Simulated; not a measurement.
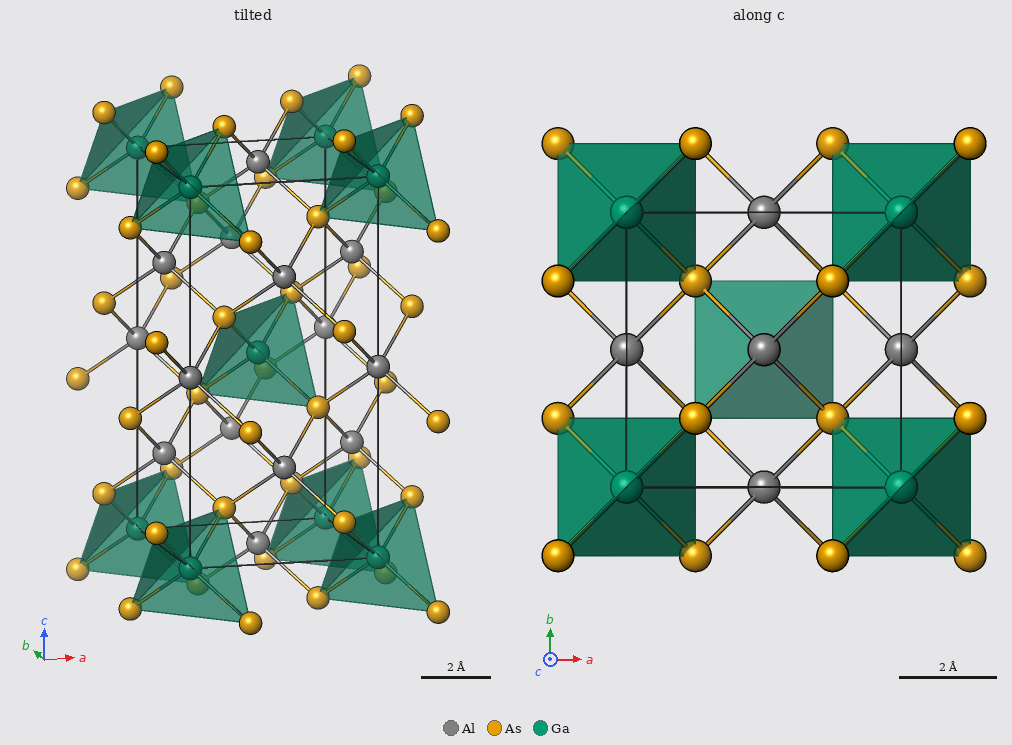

The crystal in a polyhedral representation, seen slightly off an axis and along the c axis. The box is the conventional unit cell; atoms on or close to its faces, edges and corners are drawn wherever they repeat. A few atoms beyond the faces are included.

Al3GaAs4, space group I-42m (No. 121), a = 5.676 Å, b = 5.676 Å, c = 11.352 Å, α = 90.00°, β = 90.00°, γ = 90.00°. It goes back to a structure type filled with these elements by a generator (whether the compound takes this form wasn't checked). Earlier steps of the study, as a rule a relaxation of our own, may have changed the cell and positions, so they can lie some per cent off the listed ones. The program was used for an electronic-structure calculation on it.

This one geometry was computed with an electronic-structure code (DFT, plane waves, PAW) at five levels of theory: PBE0, PBE, r2SCAN, PBE with spin-orbit coupling and HSE06. It was relaxed beforehand with r2SCAN.

> Which level gives the highest pressure at this volume, and what does that say about its equilibrium volume?

Highest: PBE (2.1 GPa) and PBE with spin-orbit coupling (2.1 GPa), which points to the largest equilibrium volume. Lowest, with the smallest volume: PBE0 (0.1 GPa), r2SCAN (0.0 GPa) and HSE06 (0.3 GPa). Levels within 0.5 GPa of each other can't be told apart.

> How does the band gap change with the level of theory?

PBE with spin-orbit coupling: a gap of 1.37 eV, indirect; PBE: a gap of 1.47 eV, indirect; r2SCAN: a gap of 1.81 eV, indirect, though the smallest direct gap is only 8 meV larger; HSE06: a gap of 2.09 eV, indirect, though the smallest direct gap is only 8 meV larger; PBE0: a gap of 2.74 eV, indirect, though the smallest direct gap is only 8 meV larger.

> Collect the results in a table.

| level | cutoff (eV) | k-mesh of the run's cell | gap (eV) | pressure (GPa) |
| --- | --- | --- | --- | --- |
| PBE0 | 420 | 4×4×4 | 2.74 | 0.1 |
| PBE | 420 | 6×6×6 | 1.47 | 2.1 |
| r2SCAN | 500 | 6×6×6 | 1.81 | 0.0 |
| PBE with spin-orbit coupling | 420 | 6×6×6 | 1.37 | 2.1 |
| HSE06 | 420 | 4×4×4 | 2.09 | 0.3 |

Gaps are taken on the k-mesh, the band path or extra points of each run.

Cost: 5 timed runs behind this (inputs of 8 atoms) took 17 s to 3.6 min of wall time each (median 76 s), on 4 threads of Arm Neoverse V1. Of these: PBE band structure, 17 s; r2SCAN single point, 18 s; HSE06 single point, 3.6 min; PBE0 single point, 3.6 min. Launch command: `dft run input.yaml --threads 4 --pin off --max-ram 6451MiB --backend cpu --events-out ev --progress --plain --runs-dir out`. The times give a sense of scale, and aren't a controlled comparison. The hosts were shared, and the program was a development build.
